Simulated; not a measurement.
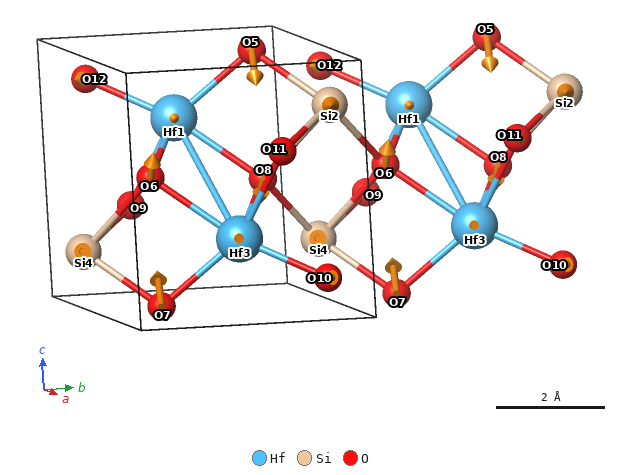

A relaxation of a crystal of HfSiO4 (built on the monoclinic host type). The starting structure is drawn; orange arrows show the displacements (the part carried along by the change of the cell is left out), at their true length.

The picture is a ball-and-stick view of the cell of the calculation, repeated 1 × 2 × 1 with one cell outlined, seen slightly off an axis.

Computed with DFT, PBE, plane waves, PAW. Set-up: plane-wave cutoff 420 eV; k-point mesh 6 × 6 × 6; occupations fermi dirac; smearing width 0.02 eV; no spin polarisation; cell and atoms relaxed; force threshold 0.005 eV/Å.

> Atoms of which element are displaced furthest, and by how much?

Oxygen: up to 0.98 Å, against 0.48 Å for silicon.

> What did the optimiser do to the structure, and how much energy did it gain?

The largest moves relative to the cell, 0.98 Å, are those of O5 and O7. O5 goes along [3 −1 −2]. By element the largest moves are O 0.98 Å, Si 0.48 Å, Hf 0.15 Å. The drawn cell changes as follows: a 4.650 → 5.290 Å (+13.8 %), b 4.701 → 4.702 Å (0.0 %), c 4.816 → 5.437 Å (+12.9 %), α 90.0° → 79.1°, β 99.6° → 103.1°, γ 90.0° → 85.4°; the volume changes by +23.6 %. Some distances before and after: Si2–O7 2.033 → 3.522 Å, Si2–O8 2.042 → 3.119 Å, Hf1–Hf3 3.009 → 3.439 Å, Hf1–O9 1.941 → 2.311 Å. Near contacts open: Si2–O7 (2.03 → 3.52 Å), Si2–O8 (2.04 → 3.12 Å), Si4–O5 (2.03 → 3.52 Å), Si4–O6 (2.04 → 3.12 Å). Bond angles that change, for instance: O10–Si2–O11 83.4° → 127.7°, O6–Si2–O10 154.4° → 117.0°, Hf3–O7–Si4 106.0° → 140.6°. The space group stays P-1 (No. 2). Over 23 accepted moves (29 points after the start) the energy falls by 833 meV per atom. Largest force component: 5.4 eV/Å at the start, 0.0023 eV/Å at the end. Pressure: 59.19 GPa at the start and 0.00 GPa at the end. The line search rejected the trial steps at points 8, 13, 19 of the run, counted from 0. At 3 points the geometry stayed and the basis and grid were re-selected for the new cell (energy shift of 51.6 meV per atom at most each time). The run took 2.3 min on 1 × NVIDIA H100 80GB HBM3 with 2 threads of AMD EPYC 7R13 Processor (Zen 3) (shared host), peak memory 1.3 GiB.
